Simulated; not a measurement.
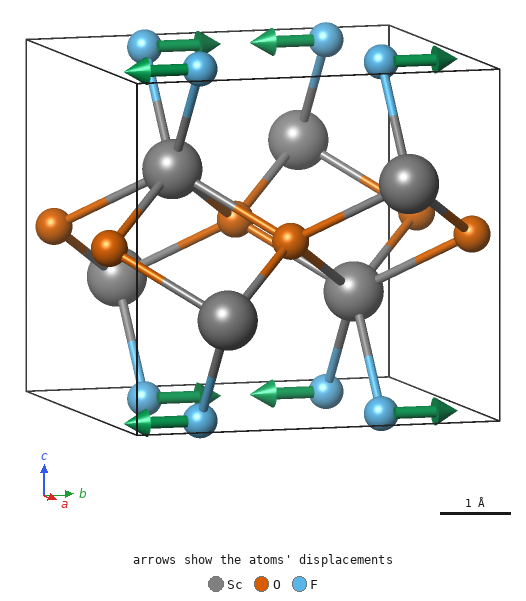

Phonons of solid ScOF (a generated structure), space group Cmme (No. 67), at the zone centre. The optical levels lie at 78, 113, 237, 253, 256, 280, 334, 339, 367, 405, 413, 440, 514, 522, 550 cm⁻¹. One mode is drawn. Displacements are drawn as green arrows; their common scale and sign are arbitrary. A ball-and-stick model of the conventional cell (2 times the calculation's cell), seen slightly off an axis. Lengths and directions refer to the drawn axes.

Method: DFT PBE, scalar-relativistic, plane waves, PAW. Set-up: plane-wave cutoff 420 eV; k-point mesh 6 × 6 × 6; occupations fixed; no spin polarisation.

Frequencies are those without the non-analytic (LO–TO) term.

Q: Which of these frequencies is the drawn mode's?

A: The level at 256 cm⁻¹. This is the A_u mode, optical level 5 of 15, counted from below, silent by symmetry (neither infrared- nor Raman-active). The Sc and O atoms stay at rest; all motion is along b; atoms of one kind move against one another, with no net shift of their sublattice; the O–Sc, F–Sc bond lengths don't change to first order, so for these it is a bending, tilting or sliding motion.

The PBE phonon run behind this took 2.6 min on 4 threads of AMD EPYC 7R43 (Zen 3), with a peak memory of 1.4 GiB. Launch command: `dft run input.yaml --threads 4 --pin off --max-ram 8192MiB --backend cpu --events-out ev --progress --plain --runs-dir out`. The host was shared with other jobs. The program was a development build.
